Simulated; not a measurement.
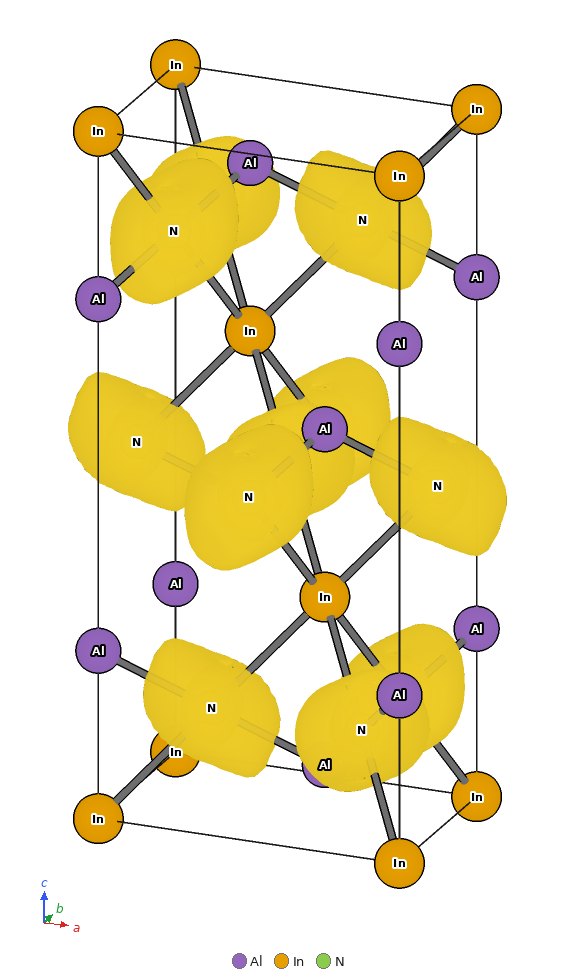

*Al2InN3. Isosurface of the ELF at 0.75 (yellow), seen slightly off an axis. Only the valence region is drawn (cores and ρ < 0.01 e/Å³ removed). Sticks mark near contacts.*

Space group R-3m; a cell that goes back to a database of computed crystals (as listed there, or changed since), not necessarily the ambient phase; started from the Li2GaCu3-166 prototype, which need not be the ambient phase.

All numbers below come from DFT, r2SCAN+rVV10, plane waves, PAW.

In a PAW calculation such maps are meaningful between the atoms, not at the nuclei.

Where are the electrons localised?

The ELF exceeds this value in nine regions on N in which the atom's valence shell and bonds are merged, counted in one cell of 18 atoms. Any copies at cell faces, edges or corners count once. Profiles from the grid: Al–N (1.82 Å): the ELF peaks at about 0.90 in the valence shell of N, 0.8 Å from its nucleus, and is about 0.85 at the midpoint. In–N (2.34 Å): the ELF peaks at about 0.80 in the valence shell of N, 0.7 Å from its nucleus, and is about 0.20 at the midpoint; no shared electron pair shows on this line.

Run time: the r2SCAN+rVV10 single point behind this (6 atoms in its input) took 8.3 s on 2 threads of AMD EPYC 7R13 (Zen 3), with a peak memory of 0.92 GiB. The command was `dft run input.yaml --threads 2 --pin off --max-ram 20275MiB --backend cpu --events-out ev --progress --plain --runs-dir out`. The host was shared with other jobs. The program was a development build.
